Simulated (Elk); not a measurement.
# Run report: Al, density-of-states calculation

The run: density-of-states calculation of Al (Fm-3m, 4 atoms in the cell). Method and program: DFT, LDA (Perdew-Wang), all-electron APW+lo, core hole, Dirac cores, scalar-relativistic bands, no spin polarisation (Elk 11.2.3 (patched build)).

The structure was built on a prototype by a generator; it need not be a known phase. It belongs to a series of runs on one base structure; here: hole of 1 electron in 2s of atom 1 (Al).

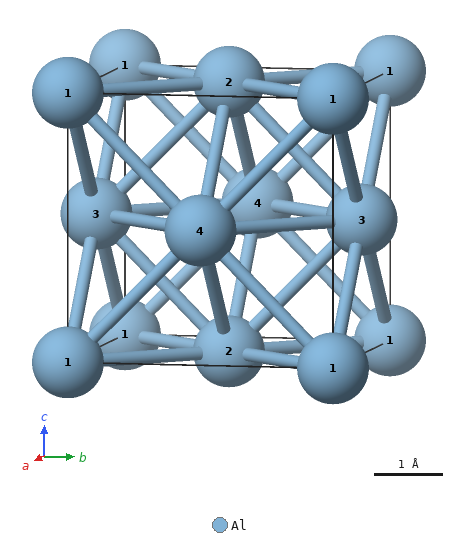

Fig. 1: The input geometry (ball-and-stick view of the cell of the calculation, seen slightly off an axis; atoms are numbered from 1 in the order of the input). Near neighbours in the crystal (not all of them lie inside the picture): Al has 12 Al at 2.86 Å.

### Results in brief

| quantity | value |
| --- | --- |
| outcome | converged |
| space group (tolerance 0.01 Å) | Fm-3m (225) |
| total energy | −963.608166 hartree |
| Fermi energy | 0.276231 hartree |
| hardware | 1 thread of Intel Xeon (Granite Rapids), 64 GiB of memory available, shared host |
| wall time | 19 s |
| peak memory | 0.07 GiB |

### Remarks

The program warns: core states of species 2 leak from the muffin-tin.

### Input file (elk.in)
```
tasks
  0
  10

xctype
  3

rgkmax
  7.0

gmaxvr
  12.0

lmaxapw
  8

lmaxo
  6

lmaxi
  3

nrmtscf
  1.5

nempty
  10

epspot
  1e-06

epsengy
  1e-05

maxscl
  120

lradstp
  4

swidth
  0.003

sppath
  './'

avec
  7.63436757200 0.00000000000 0.00000000000
  0.00000000000 7.63436757200 0.00000000000
  0.00000000000 0.00000000000 7.63436757200

atoms
  2
  'Al_h1.in'
  1
  0.000000000000 0.000000000000 0.000000000000   0.000 0.000 0.000
  'Al.in'
  3
  0.500000000000 0.500000000000 0.000000000000   0.000 0.000 0.000
  0.500000000000 0.000000000000 0.500000000000   0.000 0.000 0.000
  0.000000000000 0.500000000000 0.500000000000   0.000 0.000 0.000

ngridk
  6 6 6

wplot
  150 100 1
  -0.45 0.75
```

Launch command:
```bash
OMP_NUM_THREADS=1 elk
```

### Standard output
```
┌─────────────────────────────────┐
│ Elk code version 11.2.3 started │
└─────────────────────────────────┘

┌──────────────────┐
│ Current task : 0 │
└──────────────────┘

Warning(gndstate): core states of species 2 leak from the muffin-tin :   0.1569180674E-03

┌───────────────────┐
│ Current task : 10 │
└───────────────────┘

Info(writedos):
 Total density of states written to TDOS.OUT

 Partial density of states written to PDOS_Sss_Aaaaa.OUT
 for all species and atoms

 Spin-quantisation axis :    0.000000000       0.000000000       1.000000000

 Eigenvalues of a random matrix symmetrised with the site
 symmetries in the Yₗₘ basis written to ELMIREP.OUT for all
 species and atoms. Degenerate eigenvalues correspond to
 irreducible representations of each site symmetry group

 Interstitial density of states written to IDOS.OUT

 Fermi energy is at zero in plots

 DOS units are states/Hartree/unit cell

┌──────────────────┐
│ Elk code stopped │
└──────────────────┘
```

### INFO.OUT (set-up, first and last loops)
```
┌─────────────────────────┐
│ Elk code version 11.2.3 │
└─────────────────────────┘

All units are atomic (Hartree, Bohr, etc.)

┌─────────────────────────────────────────────────┐
│ Ground-state run starting from atomic densities │
└─────────────────────────────────────────────────┘

Lattice vectors :
   7.634367572       0.000000000       0.000000000
   0.000000000       7.634367572       0.000000000
   0.000000000       0.000000000       7.634367572

Reciprocal lattice vectors :
  0.8230132029       0.000000000       0.000000000
   0.000000000      0.8230132029       0.000000000
   0.000000000       0.000000000      0.8230132029

Unit cell volume      :    444.9581832
Brillouin zone volume :   0.5574685955

Muffin-tin inner radius fraction :   0.1000000000E-01

Nuclei treated as point charges

Species : 1 (Al_h1)
 parameters loaded from : Al_h1.in
 name : aluminium
 nuclear charge    :   -13.00000000
 electronic charge :    13.00000000
 atomic mass :    49184.33496
 muffin-tin radius :    2.420000000
 number of radial points in muffin-tin :    597
 inner part over the whole radius :   0.9711050819E-02
 number on inner part of muffin-tin    :    421
 approximate nuclear radius :   0.5839653600E-04
 number of mesh points to nuclear radius :    193
 atomic positions (lattice), magnetic fields (Cartesian) :
  1 :   0.00000000  0.00000000  0.00000000    0.00000000  0.00000000  0.00000000

Species : 2 (Al)
 parameters loaded from : Al.in
 name : aluminium
 nuclear charge    :   -13.00000000
 electronic charge :    13.00000000
 atomic mass :    49184.33496
 muffin-tin radius :    2.420000000
 number of radial points in muffin-tin :    597
 inner part over the whole radius :   0.9711050819E-02
 number on inner part of muffin-tin    :    421
 approximate nuclear radius :   0.5839653600E-04
 number of mesh points to nuclear radius :    193
 atomic positions (lattice), magnetic fields (Cartesian) :
  1 :   0.50000000  0.50000000  0.00000000    0.00000000  0.00000000  0.00000000
  2 :   0.50000000  0.00000000  0.50000000    0.00000000  0.00000000  0.00000000
  3 :   0.00000000  0.50000000  0.50000000    0.00000000  0.00000000  0.00000000

Total number of atoms per unit cell :    4
Total muffin-tin volume :    237.4623156
 ratio of muffin-tin to unit cell volume :   0.5336733307

Spin treatment :
 spin-unpolarised

Number of Bravais lattice symmetries :   48
Number of crystal symmetries         :   48
Crystal has inversion symmetry
Real symmetric eigensolver will be used

k-point grid :      6     6     6
k-point offset :    0.000000000       0.000000000       0.000000000
k-point set is reduced with full crystal symmetry group
Total number of k-points :       20

Muffin-tin radius times maximum |G+k| :    7.000000000
 using average radius
Maximum |G+k| for APW functions       :    2.892561983
Maximum (1/2)|G+k|²                   :    4.183457414
Maximum |G| for potential and density :    12.00000000
Constant for pseudocharge density :    7
 order of it for each species :   14  14
 order of it for pair densities of each species (exact exchange by exxq0 0: 14) :   10  10
Radial integration step length :    4

G-vector grid sizes :     30    30    30
Number of G-vectors :    13037

Maximum angular momentum used for
 APW functions            :    8
 outer part of muffin-tin :    6
 inner part of muffin-tin :    3

Total nuclear charge    :   -52.00000000
Total core charge       :    15.00000000
Total valence charge    :    37.00000000
Total excess charge     :    0.000000000
Total electronic charge :    52.00000000

Effective Wigner radius, rₛ :    1.268846488

Number of empty states         :     40
Total number of valence states :     59
Total number of core states    :     16

Third-order local-orbitals added for an l without core states : T
Total number of local-orbitals :     80

Exchange-correlation functional :      3     0     0
 Perdew-Wang/Ceperley-Alder, Phys. Rev. B 45, 13244 (1992)
 gradient requirement :    0
 local density approximation (LDA)

Smearing type :    3
 Fermi-Dirac
Smearing width :   0.3000000000E-02
Effective electronic temperature (K) :    947.3250744

Mixing type :    3
 Broyden mixing, J. Phys. A: Math. Gen. 17, L317 (1984)

Kohn-Sham potential initialised from atomic data

┌──────────────────────────────┐
│ Self-consistent loop started │
└──────────────────────────────┘

┌─────────────────┐
│ Loop number : 1 │
└─────────────────┘

Energies :
 Fermi                       :     0.19449088130308
 sum of occupied eigenvalues :     -521.40975457591
 electron kinetic            :      962.90097935507
 core electron kinetic       :      708.47150200211
 Coulomb                     :     -1856.9482699826
 Coulomb potential           :     -1390.0222560715
 nuclear-nuclear             :     -202.98778712722
 electron-nuclear            :     -1922.9104468845
 Hartree                     :      268.94996402919
 Madelung                    :     -1161.9371419468
 xc potential                :     -94.288477859512
 exchange                    :     -66.084740956798
 correlation                 :     -3.9315665216613
 electron entropic           :    -0.14094583649625E-02
 total energy                :     -964.06500756432

Charges :
 core                        :    15.00000000
 valence                     :    37.00000000
 interstitial                :    5.572801445
 muffin-tins (core leakage)
  species : 1 (Al_h1)
   atom 1                    :    11.55608204     (  0.4056918704E-04)
  species : 2 (Al)
   atom 1                    :    11.62370551     (  0.1663163328E-03)
   atom 2                    :    11.62370551     (  0.1663163328E-03)
   atom 3                    :    11.62370551     (  0.1663163328E-03)
 total in muffin-tins        :    46.42719856
 total calculated charge     :    51.99933017
 total charge                :    52.00000000
 error                       :   0.6698331529E-03

┌─────────────────┐
│ Loop number : 2 │
└─────────────────┘

Energies :
 Fermi                       :     0.19521089938174
 sum of occupied eigenvalues :     -521.38974163823
 electron kinetic            :      962.90606105686
 core electron kinetic       :      708.47049526203
 Coulomb                     :     -1856.9597606214
 Coulomb potential           :     -1390.0258371144
 nuclear-nuclear             :     -202.98778712722
 electron-nuclear            :     -1922.9297424772
 Hartree                     :      268.95776898305
 Madelung                    :     -1161.9468420642
 xc potential                :     -94.269965580649
 exchange                    :     -66.085584002286
 correlation                 :     -3.9315866417017
 electron entropic           :    -0.14096954776157E-02
 total energy                :     -964.07227990399

Charges :
 core                        :    15.00000000
 valence                     :    37.00000000
 interstitial                :    5.572464646
 muffin-tins (core leakage)
  species : 1 (Al_h1)
   atom 1                    :    11.55522032     (  0.4055087610E-04)
  species : 2 (Al)
   atom 1                    :    11.62410501     (  0.1662020803E-03)
   atom 2                    :    11.62410501     (  0.1662020803E-03)
   atom 3                    :    11.62410501     (  0.1662020803E-03)
 total in muffin-tins        :    46.42753535
 total calculated charge     :    51.99933034
 total charge                :    52.00000000
 error                       :   0.6696570425E-03

RMS change in Kohn-Sham potential (target) :   0.2337573104E-01 (  0.1000000000E-05)
Absolute change in total energy (target)   :   0.7272339674E-02 (  0.1000000000E-04)

[... loops left out ...]

┌──────────────────┐
│ Loop number : 15 │
└──────────────────┘

Energies :
 Fermi                       :     0.27623096542978
 sum of occupied eigenvalues :     -518.58425462611
 electron kinetic            :      964.18097729322
 core electron kinetic       :      708.62569210296
 Coulomb                     :     -1857.7101054715
 Coulomb potential           :     -1390.2109243235
 nuclear-nuclear             :     -202.98778712722
 electron-nuclear            :     -1924.2434993528
 Hartree                     :      269.52118100855
 Madelung                    :     -1162.6046433097
 xc potential                :     -92.554307595798
 exchange                    :     -66.144455774996
 correlation                 :     -3.9331469535402
 electron entropic           :    -0.14352922546250E-02
 total energy                :     -963.60816619903

Charges :
 core                        :    15.00000000
 valence                     :    37.00000000
 interstitial                :    5.535371714
 muffin-tins (core leakage)
  species : 1 (Al_h1)
   atom 1                    :    11.52138238     (  0.3866961287E-04)
  species : 2 (Al)
   atom 1                    :    11.64774864     (  0.1569180679E-03)
   atom 2                    :    11.64774864     (  0.1569180679E-03)
   atom 3                    :    11.64774864     (  0.1569180679E-03)
 total in muffin-tins        :    46.46462829
 total calculated charge     :    51.99934159
 total charge                :    52.00000000
 error                       :   0.6584104900E-03

RMS change in Kohn-Sham potential (target) :   0.1493882574E-08 (  0.1000000000E-05)
Absolute change in total energy (target)   :   0.8710002589E-05 (  0.1000000000E-04)

Convergence targets achieved

┌──────────────────┐
│ Loop number : 16 │
└──────────────────┘

Energies :
 Fermi                       :     0.27623096367471
 sum of occupied eigenvalues :     -518.58425468928
 electron kinetic            :      964.18097724102
 core electron kinetic       :      708.62569208869
 Coulomb                     :     -1857.7101054750
 Coulomb potential           :     -1390.2109243321
 nuclear-nuclear             :     -202.98778712722
 electron-nuclear            :     -1924.2434993574
 Hartree                     :      269.52118100962
 Madelung                    :     -1162.6046433089
 xc potential                :     -92.554307598217
 exchange                    :     -66.144455775595
 correlation                 :     -3.9331469535387
 electron entropic           :    -0.14352922522730E-02
 total energy                :     -963.60816625535

Charges :
 core                        :    15.00000000
 valence                     :    37.00000000
 interstitial                :    5.535371719
 muffin-tins (core leakage)
  species : 1 (Al_h1)
   atom 1                    :    11.52138238     (  0.3866961301E-04)
  species : 2 (Al)
   atom 1                    :    11.64774864     (  0.1569180674E-03)
   atom 2                    :    11.64774864     (  0.1569180674E-03)
   atom 3                    :    11.64774864     (  0.1569180674E-03)
 total in muffin-tins        :    46.46462828
 total calculated charge     :    51.99934159
 total charge                :    52.00000000
 error                       :   0.6584104961E-03

┌──────────────────────────────┐
│ Self-consistent loop stopped │
└──────────────────────────────┘

Warning : core states of species 2 leak from the muffin-tin :   0.1569180674E-03

Wrote STATE.OUT
```

### File LINENGY.OUT
```
Species : 1 (Al_h1), atom : 1
 APW functions :
  l = 0, energy derivative = 0 :   0.1500000000
  l = 1, energy derivative = 0 :   0.1500000000
  l = 2, energy derivative = 0 :   0.1500000000
  l = 3, energy derivative = 0 :   0.1500000000
  l = 4, energy derivative = 0 :   0.1500000000
  l = 5, energy derivative = 0 :   0.1500000000
  l = 6, energy derivative = 0 :   0.1500000000
  l = 7, energy derivative = 0 :   0.1500000000
  l = 8, energy derivative = 0 :   0.1500000000
 local-orbital functions :
  l.o. = 1, l = 0, energy derivative = 0 :   0.1500000000
  l.o. = 1, l = 0, energy derivative = 1 :   0.1500000000
  l.o. = 2, l = 1, energy derivative = 0 :   0.1500000000
  l.o. = 2, l = 1, energy derivative = 1 :   0.1500000000
  l.o. = 3, l = 1, energy derivative = 0 :   0.1500000000
  l.o. = 3, l = 1, energy derivative = 0 :   -2.723620796
  l.o. = 4, l = 2, energy derivative = 0 :   0.3000000000
  l.o. = 4, l = 2, energy derivative = 1 :   0.3000000000
  l.o. = 5, l = 1, energy derivative = 0 :   0.1500000000
  l.o. = 5, l = 1, energy derivative = 1 :   0.1500000000
  l.o. = 5, l = 1, energy derivative = 2 :   0.1500000000
  l.o. = 6, l = 2, energy derivative = 0 :   0.3000000000
  l.o. = 6, l = 2, energy derivative = 1 :   0.3000000000
  l.o. = 6, l = 2, energy derivative = 2 :   0.3000000000

Species : 2 (Al), atom : 1
 APW functions :
  l = 0, energy derivative = 0 :   0.1500000000
  l = 1, energy derivative = 0 :   0.1500000000
  l = 2, energy derivative = 0 :   0.1500000000
  l = 3, energy derivative = 0 :   0.1500000000
  l = 4, energy derivative = 0 :   0.1500000000
  l = 5, energy derivative = 0 :   0.1500000000
  l = 6, energy derivative = 0 :   0.1500000000
  l = 7, energy derivative = 0 :   0.1500000000
  l = 8, energy derivative = 0 :   0.1500000000
 local-orbital functions :
  l.o. = 1, l = 0, energy derivative = 0 :   0.1500000000
  l.o. = 1, l = 0, energy derivative = 1 :   0.1500000000
  l.o. = 2, l = 1, energy derivative = 0 :   0.1500000000
  l.o. = 2, l = 1, energy derivative = 1 :   0.1500000000
  l.o. = 3, l = 1, energy derivative = 0 :   0.1500000000
  l.o. = 3, l = 1, energy derivative = 0 :   -2.114735239
  l.o. = 4, l = 2, energy derivative = 0 :   0.3000000000
  l.o. = 4, l = 2, energy derivative = 1 :   0.3000000000
  l.o. = 5, l = 1, energy derivative = 0 :   0.1500000000
  l.o. = 5, l = 1, energy derivative = 1 :   0.1500000000
  l.o. = 5, l = 1, energy derivative = 2 :   0.1500000000
  l.o. = 6, l = 2, energy derivative = 0 :   0.3000000000
  l.o. = 6, l = 2, energy derivative = 1 :   0.3000000000
  l.o. = 6, l = 2, energy derivative = 2 :   0.3000000000

Species : 2 (Al), atom : 2
 APW functions :
  l = 0, energy derivative = 0 :   0.1500000000
  l = 1, energy derivative = 0 :   0.1500000000
  l = 2, energy derivative = 0 :   0.1500000000
  l = 3, energy derivative = 0 :   0.1500000000
  l = 4, energy derivative = 0 :   0.1500000000
  l = 5, energy derivative = 0 :   0.1500000000
  l = 6, energy derivative = 0 :   0.1500000000
  l = 7, energy derivative = 0 :   0.1500000000
  l = 8, energy derivative = 0 :   0.1500000000
 local-orbital functions :
  l.o. = 1, l = 0, energy derivative = 0 :   0.1500000000
  l.o. = 1, l = 0, energy derivative = 1 :   0.1500000000
  l.o. = 2, l = 1, energy derivative = 0 :   0.1500000000
  l.o. = 2, l = 1, energy derivative = 1 :   0.1500000000
  l.o. = 3, l = 1, energy derivative = 0 :   0.1500000000
  l.o. = 3, l = 1, energy derivative = 0 :   -2.114735239
  l.o. = 4, l = 2, energy derivative = 0 :   0.3000000000
  l.o. = 4, l = 2, energy derivative = 1 :   0.3000000000
  l.o. = 5, l = 1, energy derivative = 0 :   0.1500000000
  l.o. = 5, l = 1, energy derivative = 1 :   0.1500000000
  l.o. = 5, l = 1, energy derivative = 2 :   0.1500000000
  l.o. = 6, l = 2, energy derivative = 0 :   0.3000000000
  l.o. = 6, l = 2, energy derivative = 1 :   0.3000000000
  l.o. = 6, l = 2, energy derivative = 2 :   0.3000000000

Species : 2 (Al), atom : 3
 APW functions :
  l = 0, energy derivative = 0 :   0.1500000000
  l = 1, energy derivative = 0 :   0.1500000000
  l = 2, energy derivative = 0 :   0.1500000000
  l = 3, energy derivative = 0 :   0.1500000000
  l = 4, energy derivative = 0 :   0.1500000000
  l = 5, energy derivative = 0 :   0.1500000000
  l = 6, energy derivative = 0 :   0.1500000000
  l = 7, energy derivative = 0 :   0.1500000000
  l = 8, energy derivative = 0 :   0.1500000000
 local-orbital functions :
  l.o. = 1, l = 0, energy derivative = 0 :   0.1500000000
  l.o. = 1, l = 0, energy derivative = 1 :   0.1500000000
  l.o. = 2, l = 1, energy derivative = 0 :   0.1500000000
  l.o. = 2, l = 1, energy derivative = 1 :   0.1500000000
  l.o. = 3, l = 1, energy derivative = 0 :   0.1500000000
  l.o. = 3, l = 1, energy derivative = 0 :   -2.114735239
  l.o. = 4, l = 2, energy derivative = 0 :   0.3000000000
  l.o. = 4, l = 2, energy derivative = 1 :   0.3000000000
  l.o. = 5, l = 1, energy derivative = 0 :   0.1500000000
  l.o. = 5, l = 1, energy derivative = 1 :   0.1500000000
  l.o. = 5, l = 1, energy derivative = 2 :   0.1500000000
  l.o. = 6, l = 2, energy derivative = 0 :   0.3000000000
  l.o. = 6, l = 2, energy derivative = 1 :   0.3000000000
  l.o. = 6, l = 2, energy derivative = 2 :   0.3000000000
```

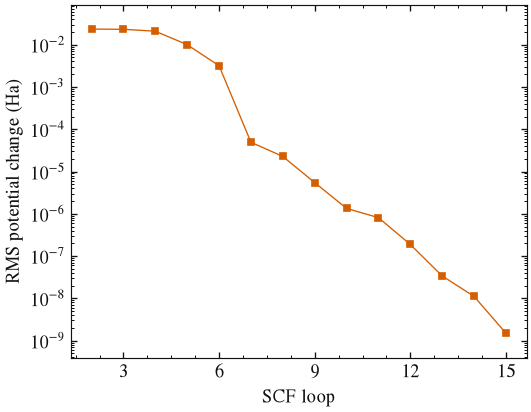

Fig. 2: Convergence of the self-consistent field: RMS potential change against the SCF loop. The residual falls at every step.

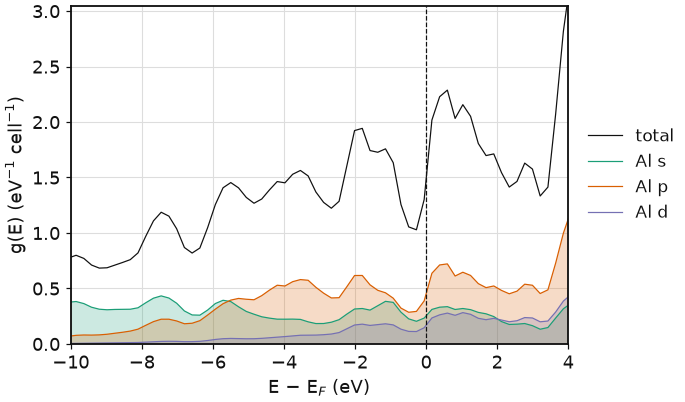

Fig. 3: Density of states (resolved by atom and angular momentum inside the muffin-tin spheres), with energies from the Fermi level.
